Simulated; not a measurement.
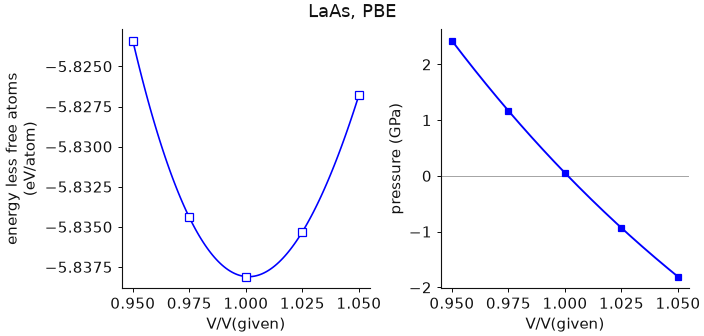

Plotted: energy less free atoms and pressure against V/V(given) for LaAs, space group F-43m (No. 216) (cell built by us, not taken from a database).

Cell as given: a = 4.813 Å, b = 4.813 Å, c = 4.813 Å, α = 60.00°, β = 60.00°, γ = 60.00°; 2 atoms.

Calculation: periodic Kohn-Sham DFT of a crystal at fixed atoms, scaled to the stated factor times the given cell; pressure positive in compression, energy less spherical unpolarised free atoms. Level: PBE.

- method: all-electron LAPW
- relativity: scalar
- k mesh: 10×10×10
- occupations: Fermi–Dirac
- smearing width: 0.03 eV
- basis error target: 0.5 (meV/atom)
- nucleus: Gaussian

V(given) is 39.41 Å³/atom.

Question: How stiff is the solid, and where is its volume at rest?

Answer: A third-order Birch–Murnaghan fit gives V0 = 39.46 Å³/atom, B0 = 41.8 GPa and B′ = 3.9.

Question: How does the pressure vary with V/V(given)?

Answer: It falls from 2.427 GPa at V/V(given) 0.950 to −1.807 GPa at 1.050, and changes sign near 1.001.

Limits of the calculation: no spin-orbit coupling on heavy atoms.

Cost: 5 timed runs behind this (inputs of 2 atoms) took 31 to 45 s of wall time each (median 31 s), on one thread of Arm Neoverse V2. Launch command: `dft run input.yaml --threads 1 --pin off --max-ram 2048MiB --backend cpu --events-out ev --progress --plain --runs-dir out`. The hosts were shared, and the program was a development build.
